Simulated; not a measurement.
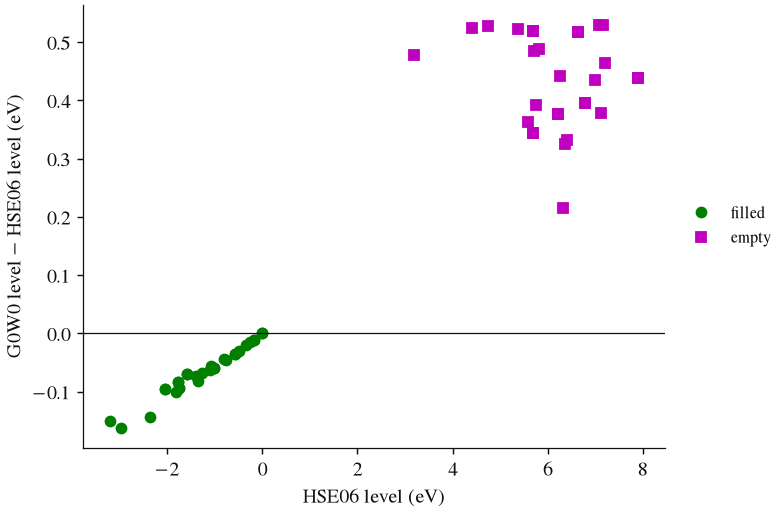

Change of each level from HSE06 to G0W0 against its HSE06 energy, both sets counted from their own valence top. Levels over 8 eV under the top or 5 eV above the conduction bottom aren't drawn.

System: wurtzite GaN, space group P6_3mc, 4 atoms in the cell, relaxed with r2SCAN; a = 3.183 Å, c = 5.184 Å (hexagonal axes). Starting point: HSE06, built-in PAW set, no spin polarisation, no spin-orbit coupling, 6×6×4 k mesh, 420 eV cutoff, fixed occupations. Many-body step: G0W0 with empty bands 171, screening cutoff 140 eV and frequency treatment contour deformation.

Q: What does G0W0 do to the gap?

A: Over the k points that were corrected, the smallest gap goes from 3.20 eV in HSE06 (direct at Γ) to 3.68 eV in G0W0 (direct at Γ), a change of +0.48 eV (+15 %).

Q: Is the valence band stretched or squeezed?

A: Down to 3.2 eV under the top, the filled levels drop by about 0.05 eV more for each eV of depth, so the valence band is stretched by about 5 %.

Q: Is the correction a rigid shift of the empty levels?

A: Counted from the valence top, the lowest empty level moves by +0.48 eV at Γ, +0.52 eV at A and +0.32 eV at M; over the 15 points that were corrected the shifts run from +0.21 to +0.53 eV: a spread of 0.32 eV on a mean of 0.42 eV, so one scissor shift doesn't describe this level. Only two empty levels a point were corrected, so a higher one could drop under them. The top filled level also moves against the valence top, by −0.16 eV at K.

| k point | HSE06 direct gap (eV) | G0W0 direct gap (eV) |
| --- | --- | --- |
| Γ | 3.20 | 3.68 |
| A | 6.26 | 6.81 |
| M | 7.45 | 7.83 |

The filled d shell of Ga makes GW gaps converge slowly, so they lie under their value at the basis limit. The k mesh is thin for GW. The PAW data sets were made with another functional. Bands, cutoffs and mesh are finite, so these values aren't at the basis limit.

The run behind this (4 atoms in its input) took 3.7 min on 2 threads of Arm Neoverse V2, with a peak memory of 1.3 GiB. Launch command: `dft run input.yaml --threads 2 --pin off --max-ram 3686MiB --backend cpu --events-out ev --progress --plain --runs-dir out`. The host was shared with other jobs. The program was a development build.
